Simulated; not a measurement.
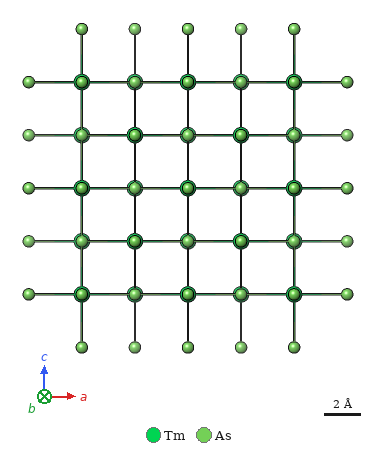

A crystal of TmAs (a generated structure, set up in Fm-3m) (coarse preliminary run), before the relaxation. A ball-and-stick model of the conventional cell (4 times the calculation's cell), repeated 2 × 1 × 2 with one cell outlined, seen along the b axis. Lengths and directions refer to the drawn axes.

Computed with DFT PBE, scalar-relativistic, plane waves, PAW; 4f electrons in the core of a trivalent norm-conserving potential.

Input file:
```yaml
crystal:
  lattice:
    - [0.0, 2.97879003, 2.97879003]
    - [2.97879003, 0.0, 2.97879003]
    - [2.97879003, 2.97879003, 0.0]
  atoms:
    - { symbol: Tm, position: [0.0, 0.0, 0.0] }
    - { symbol: As, position: [0.5, 0.5, 0.5] }
basis:
  ecutwfc: 690
kpoints:
  mp_grid: { grid: [6, 6, 6] }
hamiltonian:
  xc: pbe
  pseudopotentials:
    kind: paw
    paw: { Tm: "pseudopotentials/pbe/nc/lanthanide_3plus/Tm.nc.paw" }
scf:
  occupations: { method: gaussian, width: 0.1 }
  lower_state_search: "off"
output:
  forces: true
  stress: true
  eigenvalues: true
relax:
  adjacent_minimum: "off"
  f_tol: 0.04
  max_steps: 70
  cell: { stress_tol: 0.4 }
```

Command:
```bash
dft run input.yaml --threads 1 --pin off --max-ram 2560MiB --backend cpu --events-out ev --progress --plain --runs-dir out
```

### Where does the relaxation end?

After 3 accepted moves (4 points after the start) the energy has fallen by 0.140 eV per cell of the calculation. All forces vanish by symmetry, so only the cell relaxes. Pressure: −7.33 GPa at the start and −0.17 GPa at the end. At 1 point the geometry stayed and the basis and grid were re-selected for the new cell (energy shift of 4.0 meV per cell of the calculation at most each time). No atom moves by more than 0.005 Å relative to the cell. Cell: a = b = c 5.958 → 5.743 Å (−3.6 %). Volume −10.4 %. Some distances before and after: Tm1–As2 2.979 → 2.872 Å. The space group stays Fm-3m (No. 225). Cost: 17 s on 1 thread of Intel(R) Xeon(R) Processor @ 2.50GHz (Skylake/Cascade Lake), on a shared host, peak memory 0.37 GiB.

Final geometry:

```
Tm As
1.0
     0.00000    2.87170    2.87170
     2.87170    0.00000    2.87170
     2.87170    2.87170    0.00000
Tm As
1 1
Direct
  0.00000 0.00000 0.00000
  0.50000 0.50000 0.50000
```

The end point in the same view:

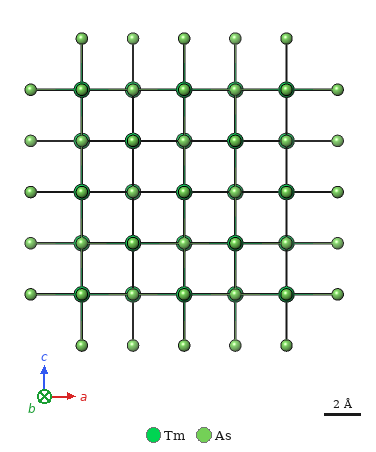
